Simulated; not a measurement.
Geometry relaxation of Si₅C (part 3 of 3)

Continued. System: Si₅C (P-62m, 6 atoms in the cell). Method: DFT PBE, scalar-relativistic, plane waves, PAW, no spin polarisation; cutoff 420 eV, 12×12×10 k-mesh, Gaussian smearing of 0.1 eV. The structure was made by a generator, so it may or may not be a known phase.

Geometry of the input (Å; fractional positions):
```
4.5290  0.0000  0.0000
-2.2645  3.9223  0.0000
0.0000  0.0000  4.3305
Si 0.3333  0.6667  0.0000
Si 0.6667  0.3333  0.0000
Si 0.6766  0.6766  0.5000
Si 0.3234  0.0000  0.5000
Si -0.0000  0.3234  0.5000
C  0.0000  0.0000  0.0000
```

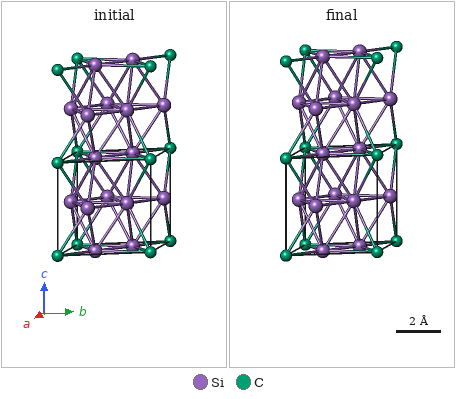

Before (left) and after (right) the relaxation, at one scale (ball-and-stick view of the cell of the calculation, repeated 1 × 1 × 2, seen slightly off an axis). The largest moves relative to the cell, 0.012 Å, are those of Si3, Si4 and Si5. C stays in place. The volume changes by +0.6 %, with a = b 4.529 → 4.444 Å (−1.9 %), c 4.330 → 4.524 Å (+4.5 %). Distances before and after: Si3–C6 2.614 → 2.687 Å, Si3–Si4 2.655 → 2.594 Å, Si1–Si3 2.653 → 2.713 Å, Si1–C6 2.615 → 2.566 Å. The space group stays P-62m (No. 189). Over 10 geometry steps the energy falls by 30.7 meV per cell of the calculation. The largest force component goes from 0.058 to 0.0001 eV/Å. The pressure goes from 0.14 to 0.00 GPa. The line search rejected the trial steps at points 4, 5, 7 (counted from 0) and went back. The energy change given includes the shifts at the re-selections in mid-walk, which come without any move. A last SCF at the same geometry on a re-selected plane-wave basis shifts the energy by next to nothing (0.0 meV per cell of the calculation). (Atoms are counted from 1 in the order of the input.)

```
basis re-selected at this cell: Δ(F+E_penalty+E_count) = -1.424e-5 eV, ΔP = +0.000 GPa vs the last step (what re-selecting the basis moved, of the pressure what is left beyond the Pulay correction that the steps carried, after the strain that the cell walked since its last selection, with what the two solves' SCF thresholds leave and, on support functions, any second-order correction that the steps lacked; it is no measure of the basis error at this ecutwfc). This SCF's stress stands 6.24e-3 GPa from its target on what of the cell is left free (relax.cell.stress_tol is 5.00e-2 GPa) and its largest allowed force component is 1.03e-4 eV/Å (relax.f_tol is 1.00e-2 eV/Å): within both
SCF converged after 8 iterations
Free energy (F): -3423.401934 eV
Harris-Foulkes:  -3423.401934 eV  (|F-HF|=4.55e-13)
Internal energy: -3423.391496 eV  (E = F + TS)
E sigma→0 (E₀):  -3423.396715 eV
Entropy (-TS):   -0.010438 eV (-1.740 meV/atom)
Fermi energy:    10.914230 eV
--- Per-component energies (eV) ---
  E_band       = 120.473581
  E_kinetic    = 287.518567
  E_local      = -48.549514  (includes V_loc(G=0)·N_el)
  E_nonlocal   = 154.248117
  E_hartree    = 19.663183
  E_xc         = -327.454886
  E_vxc        = -297.870445  (∫ρ·V_xc dr)
  E_paw        = -2658.473656  (= ΣΔE_a)
  E_vpaw       = -14.199545  (= ΣTr[D̂ρ^β])
  E_aug_tail   = 0.000036  (compensation charges beyond the density's cutoff)
  E_ewald      = -850.343343
  E_smearing   = -0.010438  (= −TS)
  E_closure    = -0.000000  (closes the sum)
  Σ components = -3423.401934   (vs F -3423.401934, Δ=0.00e0)
--- Forces (eV/Å), atoms counted from 1 ---
  atom   1  Si     0.00000000     0.00000000    -0.00000000
  atom   2  Si     0.00000000    -0.00000000     0.00000000
  atom   3  Si     0.00005154     0.00008927     0.00000000
  atom   4  Si    -0.00010308    -0.00000000     0.00000000
  atom   5  Si     0.00005154    -0.00008927     0.00000000
  atom   6  C     -0.00000000     0.00000000    -0.00000000
  max |Σ_I F_I| component: 1.97e-16 eV/Å
--- Stress (GPa, compression-positive) ---
        0.006240       0.000000      -0.000000
        0.000000       0.006240       0.000000
       -0.000000       0.000000      -0.000237
  P = ⅓ Tr σ = 0.0041 GPa (0.041 kbar)
--- Band table (eV; the first three rows and the last of 114) ---
  k-point 0: bands = ["-4.1571", "1.5813", "3.5163", "4.0707", "5.1388", "5.4539", "5.4539", "5.8222", "5.8222", "9.3619", "10.4164", "10.4164", "10.5606", "11.7691", "11.9637", "11.9637", "12.2021", "12.3017"]
  k-point 1: bands = ["-4.0884", "1.0350", "3.6519", "4.6481", "5.2032", "5.5192", "5.5192", "5.8851", "5.8851", "8.7684", "10.1430", "10.1430", "10.7385", "10.9260", "10.9260", "11.2348", "13.3450", "13.4232"]
  k-point 2: bands = ["-3.8826", "0.0787", "3.8318", "5.3936", "5.7133", "5.7133", "5.9012", "6.0727", "6.0727", "7.9354", "9.5062", "9.5062", "9.6437", "9.8466", "9.8466", "12.3023", "14.7282", "14.7282"]
  k-point 113: bands = ["-0.1435", "0.6786", "0.6786", "0.8099", "1.1089", "1.1089", "8.6482", "9.7127", "9.8446", "9.8446", "10.1501", "10.1501", "12.0366", "13.9841", "14.2611", "14.2611", "14.4262", "14.4262"]
--- Relaxed structure (11 steps of the walk, 8 accepted, 2 SCFs on fresh bases) ---
  F+E_penalty+E_count = -3423.40193378 eV   max|allowed force component| = 1.031e-4 eV/Å   (the final SCF, on the basis selected at the relaxed cell)
  cell:  # Å, volume = 77.3859 Å³
    - [4.444434178138946, 3.1311308311364074e-18, -1.2305643218596076e-33]
    - [-2.222217089069473, 3.8489929037161397, 2.322662552914249e-35]
    - [-1.1766192185929616e-33, -6.5367734366275645e-34, 4.523747365011066]
  atoms:
    - { symbol: Si, position: [0.3333333333333333, 0.6666666666666667, 2.1382117680737565e-50] }
    - { symbol: Si, position: [0.6666666666666667, 0.3333333333333333, 2.1382117680737565e-50] }
    - { symbol: Si, position: [0.6737757685355856, 0.6737757685355859, 0.49999999999999994] }
    - { symbol: Si, position: [0.3262242314644143, -3.465340386138092e-20, 0.49999999999999994] }
    - { symbol: Si, position: [1.748276548411547e-34, 0.3262242314644143, 0.49999999999999994] }
    - { symbol: C, position: [1.8024154592898998e-19, 2.533872162041103e-20, 0.0] }
```

### Trajectory as extended XYZ (Å, eV, eV/Å), 13 frames, from step=1 to step=13
```
6
Lattice="4.5290 0.0000 0.0000 -2.2645 3.9223 0.0000 0.0000 0.0000 4.3305" Properties=species:S:1:pos:R:3:forces:R:3 step=1 energy=-3423.37126 pressure_GPa=0.14
Si    0.0000    2.6148    0.0000    0.0000   0.0000   0.0000
Si    2.2645    1.3074    0.0000    0.0000   0.0000   0.0000
Si    1.5321    2.6537    2.1652    0.0292   0.0506   0.0000
Si    1.4648    0.0000    2.1652   -0.0584   0.0000   0.0000
Si   -0.7324    1.2685    2.1652    0.0292  -0.0506   0.0000
C     0.0000    0.0000    0.0000    0.0000   0.0000   0.0000
6
Lattice="4.5263 0.0000 0.0000 -2.2632 3.9199 0.0000 0.0000 0.0000 4.3409" Properties=species:S:1:pos:R:3:forces:R:3 step=2 energy=-3423.37252 pressure_GPa=0.03
Si    0.0000    2.6133    0.0000    0.0000   0.0000   0.0000
Si    2.2632    1.3066    0.0000    0.0000   0.0000   0.0000
Si    1.5322    2.6539    2.1705    0.0147   0.0254   0.0000
Si    1.4619    0.0000    2.1705   -0.0293   0.0000   0.0000
Si   -0.7310    1.2660    2.1705    0.0147  -0.0254   0.0000
C     0.0000    0.0000    0.0000    0.0000   0.0000   0.0000
6
Lattice="4.5206 0.0000 0.0000 -2.2603 3.9149 0.0000 0.0000 0.0000 4.3542" Properties=species:S:1:pos:R:3:forces:R:3 step=3 energy=-3423.37446 pressure_GPa=-0.02
Si    0.0000    2.6100    0.0000    0.0000   0.0000   0.0000
Si    2.2603    1.3050    0.0000    0.0000   0.0000   0.0000
Si    1.5305    2.6509    2.1771    0.0047   0.0081   0.0000
Si    1.4596    0.0000    2.1771   -0.0093   0.0000   0.0000
Si   -0.7298    1.2640    2.1771    0.0047  -0.0081   0.0000
C     0.0000    0.0000    0.0000    0.0000   0.0000   0.0000
6
Lattice="4.4943 0.0000 0.0000 -2.2471 3.8921 0.0000 0.0000 0.0000 4.4126" Properties=species:S:1:pos:R:3:forces:R:3 step=4 energy=-3423.38444 pressure_GPa=-0.03
Si    0.0000    2.5948    0.0000    0.0000   0.0000   0.0000
Si    2.2471    1.2974    0.0000    0.0000   0.0000   0.0000
Si    1.5227    2.6374    2.2063   -0.0459  -0.0795   0.0000
Si    1.4489    0.0000    2.2063    0.0918   0.0000   0.0000
Si   -0.7244    1.2547    2.2063   -0.0459   0.0795   0.0000
C     0.0000    0.0000    0.0000    0.0000   0.0000   0.0000
6
Lattice="4.3901 0.0000 0.0000 -2.1950 3.8019 0.0000 0.0000 0.0000 4.6248" Properties=species:S:1:pos:R:3:forces:R:3 step=5 energy=-3423.37311 pressure_GPa=0.64 accepted=F
Si    0.0000    2.5346    0.0000    0.0000   0.0000   0.0000
Si    2.1950    1.2673    0.0000    0.0000   0.0000   0.0000
Si    1.4689    2.5443    2.3124    0.0492   0.0852   0.0000
Si    1.4522    0.0000    2.3124   -0.0984   0.0000   0.0000
Si   -0.7261    1.2577    2.3124    0.0492  -0.0852   0.0000
C     0.0000    0.0000    0.0000    0.0000   0.0000   0.0000
6
Lattice="4.4967 0.0000 0.0000 -2.2483 3.8942 0.0000 0.0000 0.0000 4.3958" Properties=species:S:1:pos:R:3:forces:R:3 step=6 energy=-3423.28076 pressure_GPa=0.52 accepted=F
Si    0.0000    2.5962    0.0000    0.0000   0.0000   0.0000
Si    2.2483    1.2981    0.0000    0.0000   0.0000   0.0000
Si    1.4760    2.5565    2.1979    0.3579   0.6199   0.0000
Si    1.5447    0.0000    2.1979   -0.7158   0.0000   0.0000
Si   -0.7723    1.3377    2.1979    0.3579  -0.6199   0.0000
C     0.0000    0.0000    0.0000    0.0000   0.0000   0.0000
6
Lattice="4.4739 0.0000 0.0000 -2.2370 3.8745 0.0000 0.0000 0.0000 4.4630" Properties=species:S:1:pos:R:3:forces:R:3 step=7 energy=-3423.39467 pressure_GPa=-0.19
Si    0.0000    2.5830    0.0000    0.0000   0.0000   0.0000
Si    2.2370    1.2915    0.0000    0.0000   0.0000   0.0000
Si    1.5090    2.6137    2.2315    0.0054   0.0093   0.0000
Si    1.4559    0.0000    2.2315   -0.0107   0.0000   0.0000
Si   -0.7279    1.2608    2.2315    0.0054  -0.0093   0.0000
C     0.0000    0.0000    0.0000    0.0000   0.0000   0.0000
6
Lattice="4.4128 0.0000 0.0000 -2.2064 3.8216 0.0000 0.0000 0.0000 4.5699" Properties=species:S:1:pos:R:3:forces:R:3 step=8 energy=-3423.39331 pressure_GPa=0.59 accepted=F
Si    0.0000    2.5477    0.0000    0.0000   0.0000   0.0000
Si    2.2064    1.2739    0.0000    0.0000   0.0000   0.0000
Si    1.4829    2.5685    2.2850    0.0110   0.0190   0.0000
Si    1.4469    0.0000    2.2850   -0.0220   0.0000   0.0000
Si   -0.7235    1.2531    2.2850    0.0110  -0.0190   0.0000
C     0.0000    0.0000    0.0000    0.0000   0.0000   0.0000
6
Lattice="4.4474 0.0000 0.0000 -2.2237 3.8515 0.0000 0.0000 0.0000 4.5165" Properties=species:S:1:pos:R:3:forces:R:3 step=9 energy=-3423.40078 pressure_GPa=-0.01
Si    0.0000    2.5677    0.0000    0.0000   0.0000   0.0000
Si    2.2237    1.2838    0.0000    0.0000   0.0000   0.0000
Si    1.4977    2.5941    2.2582    0.0095   0.0164   0.0000
Si    1.4520    0.0000    2.2582   -0.0189   0.0000   0.0000
Si   -0.7260    1.2574    2.2582    0.0095  -0.0164   0.0000
C     0.0000    0.0000    0.0000    0.0000   0.0000   0.0000
6
Lattice="4.4451 0.0000 0.0000 -2.2225 3.8496 0.0000 0.0000 0.0000 4.5212" Properties=species:S:1:pos:R:3:forces:R:3 step=10 energy=-3423.40087 pressure_GPa=0.01
Si    0.0000    2.5664    0.0000    0.0000   0.0000   0.0000
Si    2.2225    1.2832    0.0000    0.0000   0.0000   0.0000
Si    1.4978    2.5942    2.2606   -0.0023  -0.0039   0.0000
Si    1.4496    0.0000    2.2606    0.0046   0.0000   0.0000
Si   -0.7248    1.2554    2.2606   -0.0023   0.0039   0.0000
C     0.0000    0.0000    0.0000    0.0000   0.0000   0.0000
6
Lattice="4.4451 0.0000 0.0000 -2.2225 3.8496 0.0000 0.0000 0.0000 4.5212" Properties=species:S:1:pos:R:3:forces:R:3 step=11 energy=-3423.40192 pressure_GPa=0.02
Si    0.0000    2.5664    0.0000    0.0000   0.0000   0.0000
Si    2.2225    1.2832    0.0000    0.0000   0.0000   0.0000
Si    1.4978    2.5942    2.2606   -0.0022  -0.0038   0.0000
Si    1.4496    0.0000    2.2606    0.0044   0.0000   0.0000
Si   -0.7248    1.2554    2.2606   -0.0022   0.0038   0.0000
C     0.0000    0.0000    0.0000    0.0000   0.0000   0.0000
6
Lattice="4.4444 0.0000 0.0000 -2.2222 3.8490 0.0000 0.0000 0.0000 4.5237" Properties=species:S:1:pos:R:3:forces:R:3 step=12 energy=-3423.40192 pressure_GPa=0.00
Si    0.0000    2.5660    0.0000    0.0000   0.0000   0.0000
Si    2.2222    1.2830    0.0000    0.0000   0.0000   0.0000
Si    1.4973    2.5934    2.2619    0.0001   0.0001   0.0000
Si    1.4499    0.0000    2.2619   -0.0001   0.0000   0.0000
Si   -0.7249    1.2556    2.2619    0.0001  -0.0001   0.0000
C     0.0000    0.0000    0.0000    0.0000   0.0000   0.0000
6
Lattice="4.4444 0.0000 0.0000 -2.2222 3.8490 0.0000 0.0000 0.0000 4.5237" Properties=species:S:1:pos:R:3:forces:R:3 step=13 energy=-3423.40193 pressure_GPa=0.00
Si    0.0000    2.5660    0.0000    0.0000   0.0000   0.0000
Si    2.2222    1.2830    0.0000    0.0000   0.0000   0.0000
Si    1.4973    2.5934    2.2619    0.0001   0.0001   0.0000
Si    1.4499    0.0000    2.2619   -0.0001   0.0000   0.0000
Si   -0.7249    1.2556    2.2619    0.0001  -0.0001   0.0000
C     0.0000    0.0000    0.0000    0.0000   0.0000   0.0000
```

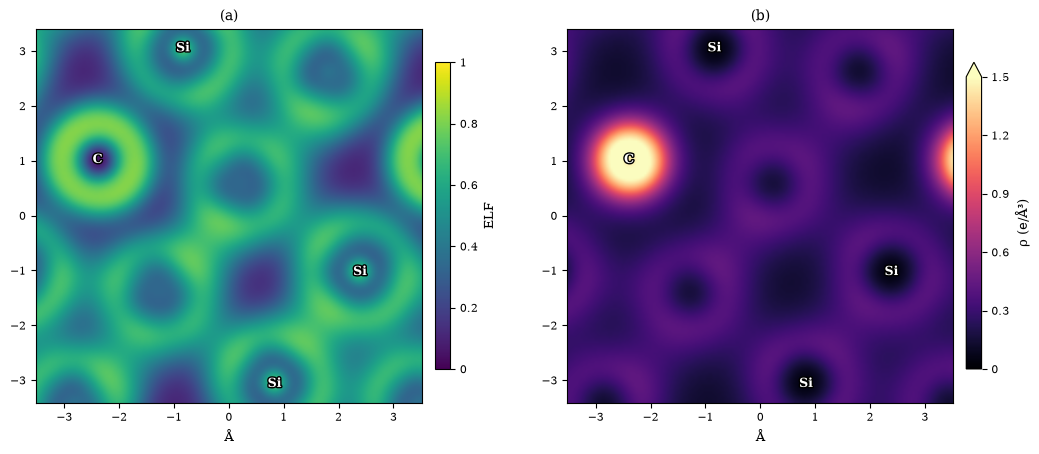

(a) electron localisation function; (b) valence pseudo-density on the (111) plane of the conventional cell. The section cuts through Si and C sites. Si–Si (2.57 Å): the density is about 0.36 e/Å³ at the midpoint, a local maximum along the line; the ELF peaks at about 0.75 between the atoms, which marks a shared electron pair. Away from the nuclei the density in this plane falls to 0.13 e/Å³ at its lowest. In a PAW calculation such maps are meaningful between the atoms, not at the nuclei.

### Key numbers

```tsv
quantity	value
outcome	converged
space group (tolerance 0.01 Å)	P-62m (189)
electrons treated	24
free energy	−3423.4019 eV
Fermi energy	10.914 eV
gap on the k-point mesh	none (metallic)
pressure	0.00 GPa
final volume	77.39 Å³
largest force (length of the vector) at the end	under 0.001 eV/Å
final cell	a = 4.444 Å, b = 4.444 Å, c = 4.524 Å, α = 90.00°, β = 90.00°, γ = 120.00°
hardware	1 thread of Intel Xeon @ 2.50GHz (Skylake/Cascade Lake), 189 GiB of memory available, shared host
wall time	6.9 min
peak memory	0.45 GiB
```
